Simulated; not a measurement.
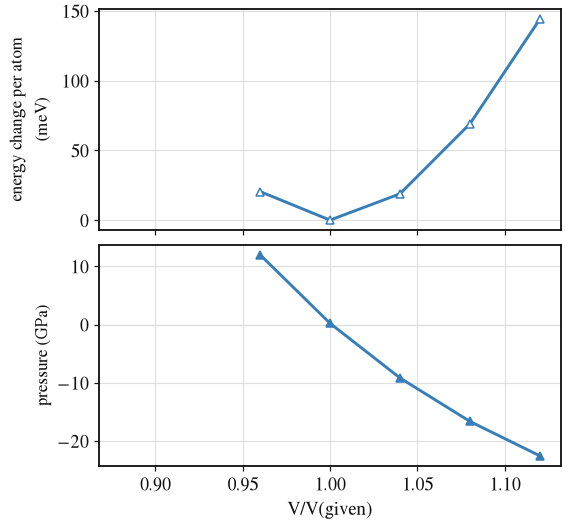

The figure shows the energy change per atom and pressure against V/V(given) for Ru, space group Pm-3m (No. 221).

Cell as given: a = 2.464 Å, b = 2.464 Å, c = 2.464 Å, α = 90.00°, β = 90.00°, γ = 90.00°; 1 atom.

Calculation: plane-wave DFT, scalar-relativistic PAW made under PBE with cores redone for the functional, no dispersion; the given relaxed cell is scaled uniformly, energy at zero smearing counts from the unscaled cell, pressure at the given Fermi-Dirac smearing is positive in compression. Level: LDA, no spin polarisation.

```tsv
setting	value
wave cutoff	420 eV
smearing width	0.1 eV
k mesh	14×14×14
```

V(given) is 14.96 Å³/atom.

The points at V/V(given) 0.88 and 0.92 are left out of the plot. What values does the calculation give there?

```tsv
V/V(given)	energy change per atom (meV)	pressure (GPa)
0.88	222	45.25
0.92	90	26.75
```

Run times: 7 timed runs behind this needed 0.74 to 1 s of wall time each (median 0.77 s), on 2 threads of Arm Neoverse V2. The hosts were shared with other jobs. The program was a development build.
